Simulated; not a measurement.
Geometry relaxation of Se

The run: geometry relaxation of Se (2 atoms in the cell). Method and program: DFT, PBE, PAW with the program's default frozen-core files, scalar-relativistic, no spin polarisation.

Its volume is 0.80 times that of the source entry. It belongs to a series of runs on one base structure; here: shape and atoms relaxed at 0.8 of the volume. Figures and captions count atoms from 1; the log counts them from 0 in places.

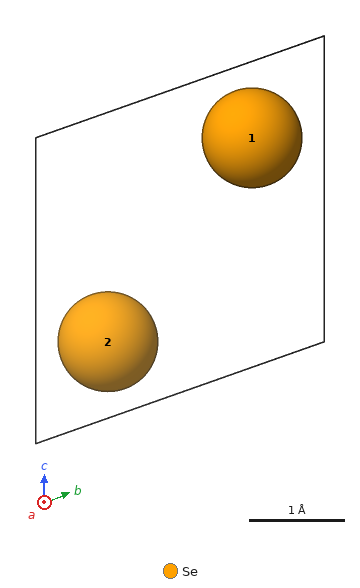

Fig. 1: The structure as given in the input (ball-and-stick view of the reduced cell, along the a axis; atoms are numbered from 1 in the order of the input).

Input file:
```yaml
crystal:
  lattice:
    - [1.8574748449, -1.0724136017, 3.0360720781]
    - [0.0, 2.1448272035, 3.0360720781]
    - [-1.8574748449, -1.0724136017, 3.0360720781]
  atoms:
    - { symbol: Se, position: [0.2499989885, 0.2499989885, 0.2499989885] }
    - { symbol: Se, position: [-0.2499989885, -0.2499989885, -0.2499989885] }
kpoints:
  mp_grid: { grid: [13, 13, 13] }
scf:
  occupations: { method: fermi_dirac, width: 0.08 }
hamiltonian:
  xc: pbe
  pseudopotentials: { kind: paw }
output:
  forces: true
  stress: true
relax:
  f_tol: 0.005
  max_steps: 30
  cell: { stress_tol: 0.11, fix: [volume] }
```

Command:
```bash
dft run input.yaml --threads 1 --pin off --max-ram 2048MiB --backend cpu --events-out ev --progress --plain --runs-dir out
```

What the program printed:
```
Warning: the atoms were moved onto the symmetric positions of the space group found under crystal.symmetry.tolerance 1.0e-5 (fractional; no operation is sought that the atoms, as they stand in a round, miss by more than twice it, and no atom is moved by as much as it), and the run uses the moved positions. Before a round's move an operation carried an atom to 1.84e-5 Å from where it should land, the largest such distance. Atom 0 (counting from 0) moved farthest, by 9.21e-6 Å; the longest move in fractions of the cell, of whichever atom, is 0.17 of the tolerance, in 1 round. To run the atoms as typed, lower crystal.symmetry.tolerance until the operations that they miss are no longer found, or set crystal.symmetry.detect: false (a key that needs symmetry detection or time reversal refuses this as the deck is read). The positions used, in the order of the run's atom list: position: [0.24999999999999997, 0.24999999999999997, 0.24999999999999997]; position: [-0.24999999999999997, -0.24999999999999997, -0.24999999999999997]; The lattice was moved too: crystal.lattice keeps the space group found at crystal.symmetry.tolerance 1.0e-5 only nearly: the operation that it misses by the most changes a squared length by the fraction 3.39e-11. The run uses the lattice that is a stretch of the typed one, with no rotation, onto the one that keeps every operation to a double's rounding (on a very oblique basis the stretch itself rounds by more); the deck's lattice vector that moved farthest moved by 3.60e-11 Å. To run the lattice as typed, set crystal.symmetry.detect: false, as for the atoms. crystal.lattice made exact, in Å and degrees: [[1.857474844915034, -1.0724136017079868, 3.036072078105887], [0.0, 2.144827203465973, 3.036072078088226], [-1.857474844915034, -1.0724136017079868, 3.036072078105887]]. Pasted over the deck's crystal.lattice, beside positions in fractional coordinates, it runs the same cell (given as lengths and angles, that cell in the form's own orientation, a rigid turn of the misfit's size from the one run here, for which a checkpoint.post_process_only pass over this run's state can be refused: where this run relaxes nothing, give such a pass this deck's own crystal.lattice, as typed; behind a relaxation, as crystal.lattice, the state's own cell, identity.cell in its checkpoint.json), and a matrix so pasted ends this notice, except on a very skew basis of the lattice, where the rounding of the pasted numbers themselves can read as a misfit: the cell is then moved again, and that move is told again. The lattice as run is in this notice's lattice.as_run_ang field (Run.prep()["deck_notices"] in Python, the deck_notice line of an events file, deck_notices of dft run --dry-run=json, or deck_notices in record.json in the deck's checkpoint.write directory).
Engine: dft, x86_64-unknown-linux-gnu
Pseudopotentials: kind: paw
Pseudopotential: Se, paw, valence charge 16, recommended cutoff 420 eV (normal), Se.paw
Functional definition: PBE
  parameter kappa = 0.804
  parameter beta = 0.06672455060314922
  exchange = pbe_x(kappa = kappa, mu = beta*pi^2/3)
  correlation = pbe_c(beta = beta)
Crystal: 2 atoms, lattice volume = 36.287 Å³
Basis set: ecut = 420 eV, 725 PW (Γ), exchange–correlation on 50×50×50 points (8 copies of the dense FFT grid, shifted against one another)
Bands: 20, of which v1, the nominal top of the filled ones, is band 16 counted from 1 (15 counted from 0)
Symmetry: 24 space group operations
Space group: R-3m (ITA 166), of the structure as read, at distance tolerance 3.3e-5 Å
k-points: 231 of 2197
Non-local potential: Se, projectors of the file, l = 0: 2, l = 1: 2, l = 2: 3, l = 3: 1
PAW form: soft (Blöchl's): semilocal exchange-correlation on the pseudo side does not see the compensation charge
PAW one-centre angular grid: Se, 590 points (default); XC on 64 Gauss nodes
Initial density: superposition of atomic densities (neutral atoms: chi_scale 0, normalization atom), corrected by the library's trained network
Initial wavefunctions: pseudopotential atomic-orbital guess
Functional: x = pbe(κ = 0.804, μ = 0.2195149727645171), c = pbe(β = 0.06672455060314922)
SCF iter   1: F=—  HF=-10937.221255 eV  |F-HF|=—  |Δ(HF+E_count)|=         —  Δρ=2.24e-3  dr2=1.59e-3  ethr=1.77e-3  ⟨swp⟩=5.2  Hψ=20857  notcnv=0
preconditioner: auto → Kerker (q_TF=auto, 2.672 Å⁻¹)  [metal: Δε(μ)=0.138 eV  Ē_g=12.153 eV  σ=0.080 eV  W_gap=0.37  n_scr=14 (ndim 8)  ℏωp=21.4 eV  f_vac=0.006  D(μ)=0.62/eV (n_scr^D=0)]
SCF iter   2: F=—  HF=-10937.220844 eV  |F-HF|=—  |Δ(HF+E_count)|=   4.11e-4  Δρ=1.46e-3  dr2=7.24e-4  ethr=4.98e-6  ⟨swp⟩=1.6  Hψ=6713  notcnv=0
SCF iter   3: F=—  HF=-10937.220880 eV  |F-HF|=—  |Δ(HF+E_count)|=   3.53e-5  Δρ=3.34e-4  dr2=5.78e-5  ethr=2.26e-6  ⟨swp⟩=2.8  Hψ=8132  notcnv=0
SCF iter   4: F=—  HF=-10937.220842 eV  |F-HF|=—  |Δ(HF+E_count)|=   3.80e-5  Δρ=2.01e-4  dr2=9.03e-6  ethr=1.81e-7  ⟨swp⟩=2.0  Hψ=8288  notcnv=0
SCF iter   5: F=—  HF=-10937.220855 eV  |F-HF|=—  |Δ(HF+E_count)|=   1.34e-5  Δρ=3.70e-5  dr2=2.91e-7  ethr=2.82e-8  ⟨swp⟩=2.0  Hψ=8306  notcnv=0
SCF iter   6: F=-10937.220856 eV  HF=-10937.220855 eV  |F-HF|=8.63e-8  |Δ(HF+E_count)|=   2.23e-7  Δρ=1.01e-5  dr2=2.46e-8  ethr=3.13e-10  ⟨swp⟩=4.4  Hψ=16932  notcnv=0
SCF 1 converged in 6 iterations: F = -10937.220856 eV  dr2 = 2.46e-8
  greatest PAW one-centre occupation: 1.000 electrons in one spin orbital (limit 2), on the Se atom at site 1 (counted from 0), in its partial waves of l = 2
relax step   1: F+E_penalty+E_count = -10937.22085552 eV  Δ(F+E_penalty+E_count) = +0.000e0 eV  max|allowed force component| = 0.000e0 eV/Å  Δτ_max = 0.0000 Å  P = +25.857 GPa  Ω = 36.287 Å³  fix = [volume]  reactions: volume +25.857 GPa  (6 SCF iters, dr2 threshold 1.00e-7 eV, accepted)
Initial density: handed on by an earlier stage of this run
Initial wavefunctions: pseudopotential atomic-orbital guess (no wavefunctions were taken with the density)
iter 1 solved again at ethr=2.45e-9 eV; its pass at ethr=3.10e-3 eV (dr2=7.83e-7 eV) is discarded
SCF iter   1: F=—  HF=-10937.220854 eV  |F-HF|=—  |Δ(HF+E_count)|=         —  Δρ=1.01e-5  dr2=2.45e-8  ethr=2.45e-9  ⟨swp⟩=3.0  Hψ=33329  notcnv=0
preconditioner: auto → Kerker (q_TF=auto, 2.672 Å⁻¹)  [metal: Δε(μ)=0.137 eV  Ē_g=12.147 eV  σ=0.080 eV  W_gap=0.37  n_scr=14 (ndim 8)  ℏωp=21.4 eV  f_vac=0.005  D(μ)=0.62/eV (n_scr^D=0)]
SCF iter   2: F=—  HF=-10937.220855 eV  |F-HF|=—  |Δ(HF+E_count)|=   1.16e-6  Δρ=7.10e-6  dr2=1.31e-8  ethr=7.67e-11  ⟨swp⟩=2.0  Hψ=5608  notcnv=0
SCF iter   3: F=—  HF=-10937.220856 eV  |F-HF|=—  |Δ(HF+E_count)|=   5.05e-8  Δρ=1.09e-6  dr2=5.04e-10  ethr=4.10e-11  ⟨swp⟩=2.0  Hψ=6056  notcnv=0
SCF iter   4: F=—  HF=-10937.220856 eV  |F-HF|=—  |Δ(HF+E_count)|=  1.64e-11  Δρ=7.28e-7  dr2=1.79e-10  ethr=1.00e-12  ⟨swp⟩=4.3  Hψ=16900  notcnv=0
SCF iter   5: F=-10937.220856 eV  HF=-10937.220856 eV  |F-HF|=3.64e-12  |Δ(HF+E_count)|=  1.46e-11  Δρ=1.04e-7  dr2=4.53e-12  ethr=1.00e-12  ⟨swp⟩=4.0  Hψ=14952  notcnv=0
SCF 2 converged in 5 iterations: F = -10937.220856 eV  dr2 = 4.53e-12
relax step   2: F+E_penalty+E_count = -10937.22085554 eV  Δ(F+E_penalty+E_count) = -1.256e-8 eV  max|allowed force component| = 7.889e-31 eV/Å  Δτ_max = 0.0000 Å  P = +25.857 GPa  Ω = 36.287 Å³  fix = [volume]  reactions: volume +25.857 GPa  stress off target by 1.09e-2 GPa on what of the cell is left free  SCF on the basis re-selected at this cell (its energy is not comparable with the rows above)  (5 SCF iters)
```

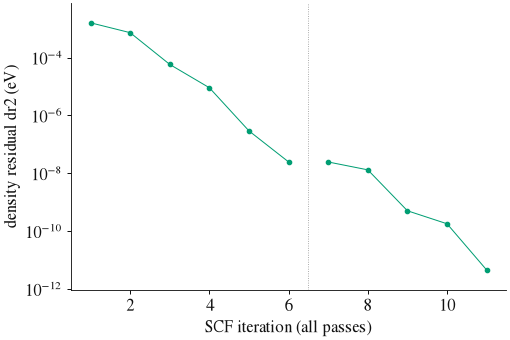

Fig. 2: Convergence of the self-consistent field: density residual dr2 against the SCF iteration. The dotted lines part the SCF passes of the relaxation: geometry steps, rejected trials and re-solves on a re-selected basis. The passes take 6 and 5 iterations.

```
basis re-selected at this cell: Δ(F+E_penalty+E_count) = -1.256e-8 eV, ΔP = -0.000 GPa vs the last step (what re-selecting the basis moved, of the pressure what is left beyond the Pulay correction that the steps carried, after the strain that the cell walked since its last selection, with what the two solves' SCF thresholds leave and, on support functions, any second-order correction that the steps lacked; it is no measure of the basis error at this ecutwfc). This SCF's stress stands 1.09e-2 GPa from its target on what of the cell is left free (relax.cell.stress_tol is 1.10e-1 GPa) and its largest allowed force component is 7.89e-31 eV/Å (relax.f_tol is 5.00e-3 eV/Å): within both
SCF converged after 5 iterations
Free energy (F): -10937.220856 eV
Harris-Foulkes:  -10937.220856 eV  (|F-HF|=3.64e-12)
Internal energy: -10937.207382 eV  (E = F + TS)
E sigma→0 (E₀):  -10937.214119 eV
Entropy (-TS):   -0.013474 eV (-6.737 meV/atom)
Fermi energy:    13.975690 eV
--- Per-component energies (eV) ---
  E_band       = -625.843601
  E_kinetic    = 241.717427
  E_local      = -4036.264430  (includes V_loc(G=0)·N_el)
  E_nonlocal   = -1188.102585
  E_hartree    = 2060.735226
  E_xc         = -211.135959
  E_vxc        = -200.007806  (∫ρ·V_xc dr)
  E_paw        = -3823.782545  (= ΣΔE_a)
  E_vpaw       = 435.344668  (= ΣTr[D̂ρ^β])
  E_aug_tail   = -0.001216  (compensation charges beyond the density's cutoff)
  E_ewald      = -3980.373299
  E_smearing   = -0.013474  (= −TS)
  E_closure    = 0.000000  (closes the sum)
  Σ components = -10937.220856   (vs F -10937.220856, Δ=0.00e0)
--- Forces (eV/Å), atoms counted from 1 ---
  atom   1  Se     0.00000000     0.00000000     0.00000000
  atom   2  Se     0.00000000     0.00000000    -0.00000000
  max |Σ_I F_I| component: 0.00e0 eV/Å
--- Stress (GPa, compression-positive) ---
       25.851321      -0.000000       0.000000
       -0.000000      25.851321       0.000000
       -0.000000       0.000000      25.867615
  P = ⅓ Tr σ = 25.8568 GPa (258.568 kbar)
--- Relaxed structure (1 steps of the walk, 1 accepted, 1 SCFs on fresh bases) ---
  F+E_penalty+E_count = -10937.22085554 eV   max|allowed force component| = 7.889e-31 eV/Å   (the final SCF, on the basis selected at the relaxed cell)
  cell:  # Å, volume = 36.2868 Å³
    - [1.857474844915034, -1.0724136017079868, 3.036072078105887]
    - [0.0, 2.144827203465973, 3.036072078088226]
    - [-1.857474844915034, -1.0724136017079868, 3.036072078105887]
  atoms:
    - { symbol: Se, position: [0.24999999999999997, 0.24999999999999997, 0.24999999999999997] }
    - { symbol: Se, position: [-0.24999999999999997, -0.24999999999999997, -0.24999999999999997] }
```

Trajectory as extended XYZ (Å, eV, eV/Å), 2 frames, from step=1 to step=2:
```
2
Lattice="1.8575 -1.0724 3.0361 0.0000 2.1448 3.0361 -1.8575 -1.0724 3.0361" Properties=species:S:1:pos:R:3:forces:R:3 step=1 energy=-10937.22086 pressure_GPa=25.86
Se    0.0000    0.0000    2.2771    0.0000   0.0000   0.0000
Se    0.0000    0.0000   -2.2771    0.0000   0.0000   0.0000
2
Lattice="1.8575 -1.0724 3.0361 0.0000 2.1448 3.0361 -1.8575 -1.0724 3.0361" Properties=species:S:1:pos:R:3:forces:R:3 step=2 energy=-10937.22086 pressure_GPa=25.86
Se    0.0000    0.0000    2.2771    0.0000   0.0000   0.0000
Se    0.0000    0.0000   -2.2771    0.0000   0.0000   0.0000
```

Results in brief:

- outcome: converged
- space group (tolerance 0.01 Å): Pm-3m (221)
- electrons treated: 32
- free energy: −10937.2209 eV
- Fermi energy: 13.976 eV
- pressure: 25.86 GPa
- final volume: 36.29 Å³
- largest force (length of the vector) at the end: under 0.001 eV/Å
- final cell: a = 3.717 Å, b = 3.717 Å, c = 3.717 Å, α = 59.96°, β = 59.96°, γ = 59.96°
- hardware: 1 thread of Intel Xeon (Sapphire Rapids), 64 GiB of memory available, shared host
- wall time: 10 s
- peak memory: 0.47 GiB

Remarks:

The program warns: the structure was made exactly symmetric. The cell is under a pressure of 26 GPa at this level, so it is not at its volume of zero pressure.
